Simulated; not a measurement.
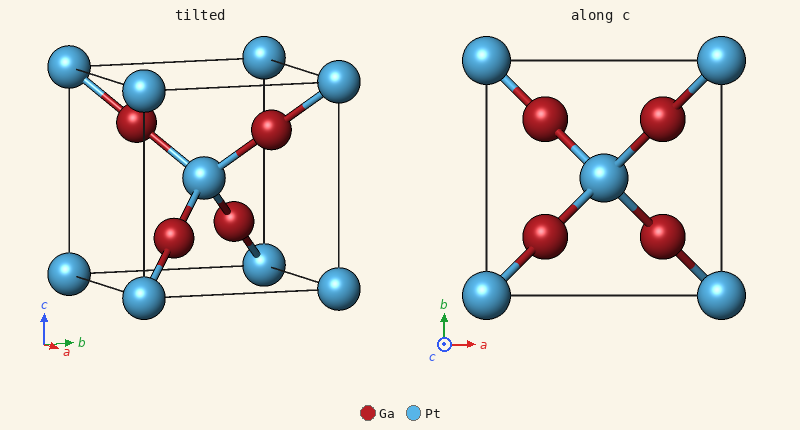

Drawn in the ball-and-stick manner and seen slightly off an axis and along the c axis. Atoms at the boundary of the conventional unit cell (the box) are drawn once for each face, edge or corner they touch.

Ga2Pt, space group Pn-3m (No. 224), a = 5.50 Å, b = 5.50 Å, c = 5.50 Å, α = 90.00°, β = 90.00°, γ = 90.00°.

Run with DFT PBE, scalar-relativistic, plane waves, PAW and these settings: 420 eV cutoff, 8×8×8 k-mesh, Gaussian smearing of 0.1 eV, no spin polarisation.

### Does it come out as a metal, or with a gap?

No gap: in this calculation bands cross the Fermi level.

### Would the cell expand or shrink if it could?

The computed pressure is 0.0 GPa, close to zero.

It derives from a random cell made by a generator, so it need not be a real form of the compound. Earlier steps of the study may have refined or changed the cell and positions. An electronic-structure calculation with the program was run on it.

Timing: a run of the PBE single point behind this (6 atoms in its input) needed 2.6 min on one thread of Intel Xeon Platinum 8375C (Ice Lake), with a peak memory of 0.8 GiB. The host was shared with other jobs. The program was a development build.
